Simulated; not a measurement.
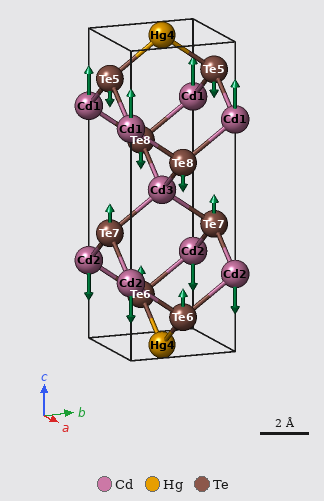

Normal modes of a crystal of Cd₃HgTe₄ (a generated structure), space group P-4m2 (No. 115), at the zone centre. The optical levels lie at 24 (×2), 33 (×2), 34 (×2), 62, 69, 105, 110 (×2), 119, 126, 130 (×2), 132 (×2), 135 (×2), 140, 146 cm⁻¹. One mode is drawn. The green arrows give the relative displacements of the atoms. A ball-and-stick model of the cell of the calculation, seen slightly off an axis.

All numbers below come from DFT PBE, scalar-relativistic, plane waves, PAW. (plane-wave cutoff 420 eV; k-point mesh 8 × 8 × 4; occupations gaussian; smearing width 0.01 eV; no spin polarisation)

Frequencies are those without the non-analytic (LO–TO) term.

> Which of these frequencies is the drawn mode's?

The level at 146 cm⁻¹. This is the A₁ mode, the highest optical level, Raman-active by symmetry. The Hg atoms stay at rest; all motion is along c; atoms of one kind move against one another, with no net shift of any sublattice; the kinetic energy is shared as Cd 53 %, Te 47 %.
